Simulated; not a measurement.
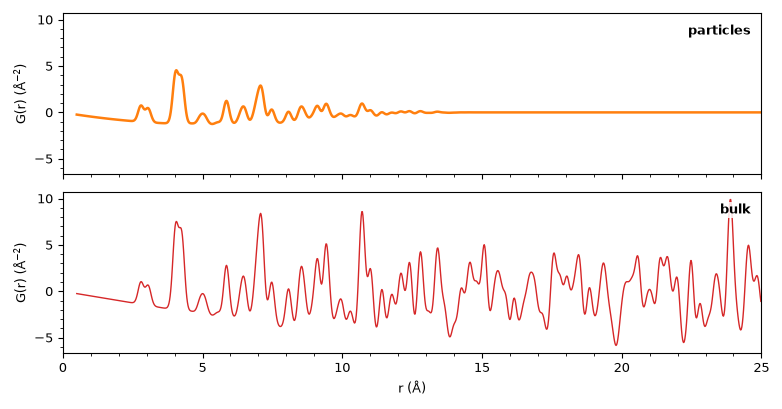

The curve is a calculated X-ray PDF: distances of the static structure, each pair weighted by the product of the atomic numbers (X-ray weights at Q = 0), broadened by Gaussians with σ = 0.10 Å, for spherical particles of TlBiS2 with the bulk structure: the bulk G(r) is multiplied by the envelope of a sphere of diameter D, 1 − 3r/2D + r³/2D³, with no surface relaxation. The number density is 0.0399 atoms per Å³. Structure used: the geometry relaxed at fixed volume with DFT PBEsol, scalar-relativistic, plane waves, PAW.

Question: Estimate the particle diameter.

Answer: About 15 Å (1.5 nm): the signal is half of the bulk amplitude at r ≈ 5.2 Å and vanishes at r = D, fading from view somewhat earlier.

Question: Roughly how many atoms does one particle hold?

Answer: About 70 (number density 0.0399 Å⁻³ times πD³/6).

The PBEsol fixed-volume relaxation behind this (4 atoms in its input) took 27 s of wall time on 4 threads (processor not recorded). The program was a development build.
